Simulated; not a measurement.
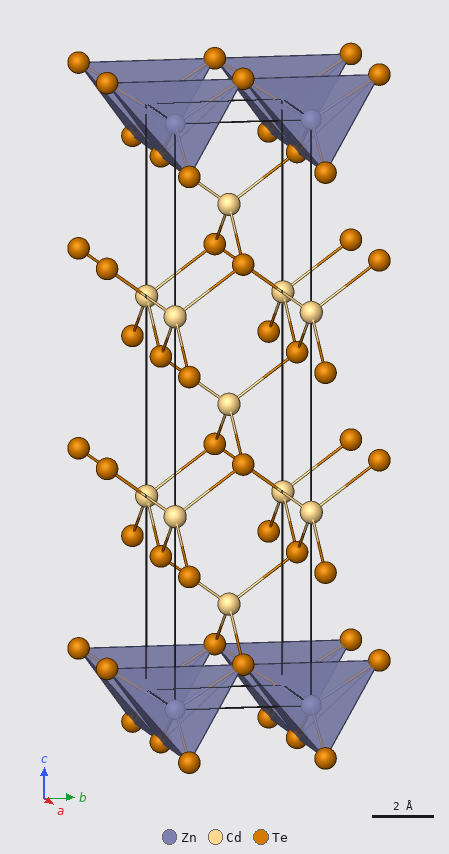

Polyhedral representation of a periodic structure, projected slightly off an axis. The outline marks the conventional unit cell. Some atoms of the next cells are drawn as well.

ZnCd5Te6, space group P-4m2 (No. 115), a = 4.622 Å, b = 4.622 Å, c = 19.690 Å, α = 90.00°, β = 90.00°, γ = 90.00°. The structure was taken from a structure type filled with these elements by a generator (whether the compound takes this form wasn't checked). Earlier steps of the study, as a rule a relaxation of our own, may have changed the cell and positions, so they can lie some per cent off the listed ones. It went into a calculation with the program.

This one geometry was computed with an electronic-structure code (DFT, plane waves, PAW) at three levels of theory: PBE, r2SCAN and PBEsol.

### Which level gives the highest pressure at this volume, and what does that say about its equilibrium volume?

Highest: PBE (0.0 GPa), which points to the largest equilibrium volume. Lowest, with the smallest volume: PBEsol (-2.2 GPa). Levels within 0.5 GPa of each other can't be told apart.

### How does the band gap change with the level of theory?

PBEsol: a gap of 0.51 eV, direct; PBE: a gap of 0.62 eV, direct; r2SCAN: a gap of 1.11 eV, direct.

### Collect the results in a table.

| level | cutoff (eV) | k-mesh of the run's cell | gap (eV) | pressure (GPa) |
| --- | --- | --- | --- | --- |
| PBE | 420 | 6×6×2 | 0.62 | 0.0 |
| r2SCAN | 500 | 6×6×2 | 1.11 | -1.1 |
| PBEsol | 420 | 6×6×2 | 0.51 | -2.2 |

Gaps are taken on the k-mesh, the band path or extra points of each run.

Wall-clock times with 12 atoms in the input: PBE single point, 5 min; PBEsol single point, 5.1 min; r2SCAN single point, 7.8 min. They ran on one thread of Intel Xeon 6975P-C (Granite Rapids). Launch command: `dft run input.yaml --threads 1 --pin off --max-ram 2560MiB --backend cpu --events-out ev --progress --plain --runs-dir out`. Each time covers all that its run computed. The hosts were shared with other jobs. The program was a development build.
